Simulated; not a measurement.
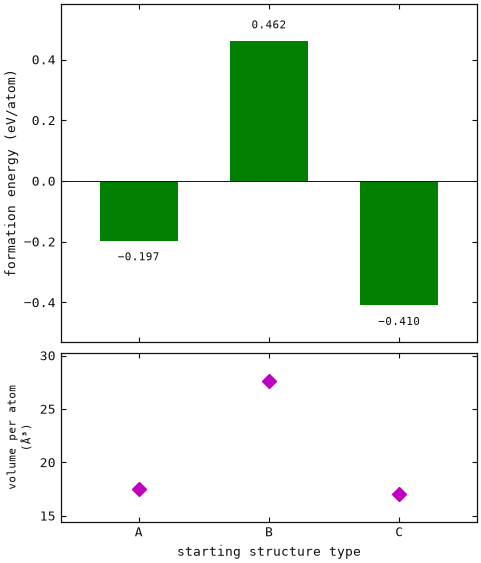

The picture above shows the formation energy of each starting structure type, with the volume per atom below, for HfSi. The labels are replaced by letters. In alphabetical order the cases are: CuAu (L1_0); caesium chloride type; zinc blende type.

How it was computed, with an electronic-structure code: a formula put on the sites of a structure type, uncorrected energy per atom over the elements' standard states (H N O F Cl as gases), plane-wave PAW DFT, cell and atoms relaxed at 0 K and 0 GPa, spin start parallel or as listed, metals to 4 meV/atom. Level: r2SCAN, no spin polarisation.

wave cutoff 500 eV.

The names give the starting types; a cell can relax into another structure.

Which letter stands for which starting structure type?

Answer. A: caesium chloride type (−0.197 eV/atom); B: zinc blende type (0.462 eV/atom); C: CuAu (L1_0) (−0.410 eV/atom).

Limits of the calculation: a crossing between the sampled k points may be missed.

Time and hardware: 3 timed runs behind this (r2SCAN cell relaxation; inputs of 2 atoms) took 12 to 85 s of wall time each, on one thread of Intel Xeon 6975P-C (Granite Rapids). The hosts were shared with other jobs. The program was a development build.
